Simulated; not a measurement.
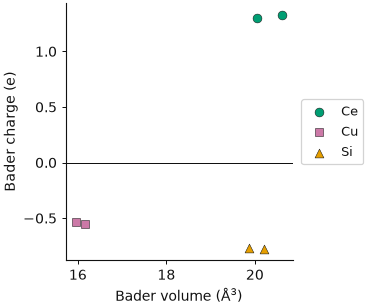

Bader charges of the atoms (positive: electrons lost), against the volumes of their basins.

System: CeCuSi, space group P1, 6 atoms in the cell.

Space group P1 (No. 1). a = 4.041 Å, b = 4.049 Å, c = 7.742 Å, α = 89.88°, β = 87.13°, γ = 63.15°
```csv
atom,site,symmetry,x,y,z
Cu,1a,1,0.3169,0.3392,0.2385
Cu,1a,1,0.6245,0.6956,0.7257
Si,1a,1,0.2898,0.3524,0.7505
Si,1a,1,0.6793,0.6711,0.2259
Ce,1a,1,0.9370,0.9923,0.9802
Ce,1a,1,0.9997,0.0064,0.4760
```

Method: DFT with PBE, PAW plane waves, spin-polarised, 5×5×3 k mesh, 420 eV cutoff, Fermi-Dirac smearing of 0.1 eV.

### What are the charges by element?

The Bader charges are Ce +1.32 e, Cu −0.54 e and Si −0.77 e. Summed over the cell, Ce gives up most (2.6 e) and Si takes most (1.5 e).

### Which atoms take the most room?

Ce has the largest basins, 20.3 Å³ on average, and Cu the smallest, 16.1 Å³.

The run may have settled in a state above the lowest, so this need not be the ground state. Some starting moments didn't survive the run. The cell is at 7 GPa in this functional.

Time and hardware: the run behind this (6 atoms in its input) took 92 s (wall time) on one thread (processor not recorded). The program was a development build.
